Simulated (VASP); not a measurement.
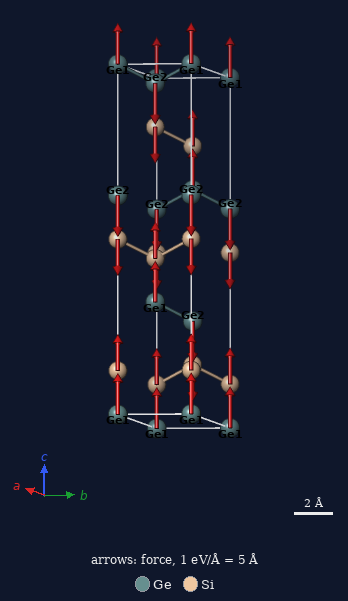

Starting geometry of crystalline SiGe (a generated structure, set up in R-3m) with the computed forces as red arrows. A ball-and-stick model of the conventional cell (3 times the calculation's cell), seen from a free direction. Lengths and directions refer to the drawn axes.

The run lets cell and atoms move.

These are results of Kohn-Sham DFT of a periodic cell, PBE with D3(BJ), VASP PAW PBE potentials, recommended (VASP), not measurements.

Input
```
SYSTEM = SiGe
PREC = Accurate
ENCUT = 600
EDIFF = 1E-7
ISMEAR = 0
SIGMA = 0.02
LREAL = .FALSE.
LASPH = .TRUE.
NELM = 100
ALGO = Normal
ISIF = 3
LWAVE = .FALSE.
LCHARG = .FALSE.
GGA = PE
IVDW = 12
IBRION = 2
NSW = 90
EDIFFG = -0.005
```

Command:
```bash
cat potpaw_PBE.64/Ge_d/POTCAR potpaw_PBE.64/Si/POTCAR > POTCAR
mpirun -np 1 vasp_std > vasp.out
```

Q: Is this structure relaxed? If not, where do the atoms go?

A: It isn't relaxed: the largest force vector, on Ge atoms, is 0.46 eV/Å. The atoms end up moving mostly along the starting forces (cosine between the two patterns 1.00). Over 7 geometry steps the energy falls by 7.0 meV per atom. Largest force component: 0.26 eV/Å at the start, 0.0015 eV/Å at the end. Pressure: 0.39 GPa at the start and 0.00 GPa at the end. The largest moves relative to the cell, 0.034 Å, are those of Ge atoms. Largest moves by element: Ge 0.034 Å, Si 0.031 Å. The drawn cell changes as follows: a = b 3.921 → 3.924 Å (+0.1 %), c 19.207 → 19.226 Å (+0.1 %); the volume changes by +0.3 %. Among the contacts that change: Ge–Ge 2.401 → 2.426 Å, Si–Si 2.401 → 2.383 Å. The space group stays R-3m (No. 166).

The PBE+D3(BJ) cell relaxation behind this (4 atoms in its input) took 18 min of wall time on one MPI rank of Intel Xeon Platinum 8488C (Sapphire Rapids). The host was shared, so the time is rough.
